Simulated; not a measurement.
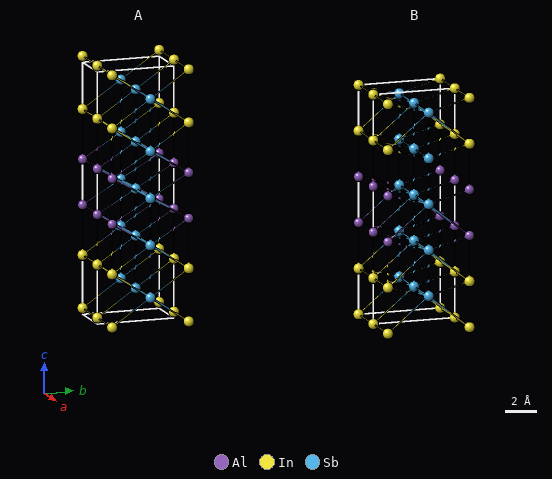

Two geometries of solid Al2In3Sb5 (a generated structure, set up in Pmm2) (coarse preliminary run), drawn at one scale. One is the start of a relaxation, the other its converged end. A ball-and-stick model of the cell of the calculation, repeated 2 × 1 × 1 with one cell outlined, seen slightly off an axis.

The calculation used DFT PBE, scalar-relativistic, plane waves, PAW. Settings: plane-wave cutoff 420 eV; k-point mesh 6 × 4 × 1; occupations gaussian; smearing width 0.1 eV; no spin polarisation; cell and atoms relaxed; force threshold 0.04 eV/Å; at most 70 steps.

**Which of the two is the end point?**

Structure A is the relaxed one. A Sb atom moves most relative to the cell: 0.66 Å along −c. By element the largest moves are Sb 0.66 Å, In 0.60 Å, Al 0.58 Å. The volume changes by +3.9 %, with a 2.945 → 2.963 Å (+0.6 %), b 5.669 → 5.325 Å (−6.1 %), c 15.468 → 16.999 Å (+9.9 %). Among the contacts that change: Al–Sb 3.663 → 3.077 Å, Al–Sb 3.663 → 3.122 Å, Sb–Sb 3.094 → 3.592 Å, In–Sb 3.663 → 3.186 Å. Bond angles that change, for instance: In–Sb–In 149.5° → 112.4°, Sb–In–Sb 149.5° → 112.4°, Sb–In–Sb 149.5° → 113.3°. The space group (tolerance 0.01 Å) goes from Pmm2 (No. 25) to Pmmm (No. 47). Over 6 accepted moves (7 points after the start) the energy falls by 1.297 eV per cell of the calculation. The largest force component goes from 0.55 to 0.017 eV/Å. Pressure: 3.86 GPa at the start and 0.00 GPa at the end. At 1 point the geometry stayed and the basis and grid were re-selected for the new cell (energy shift of 4.6 meV per cell of the calculation at most each time). Cost: 5.4 min on 1 thread of Intel(R) Xeon(R) Processor @ 2.50GHz (Skylake/Cascade Lake), on a shared host, peak memory 0.57 GiB.
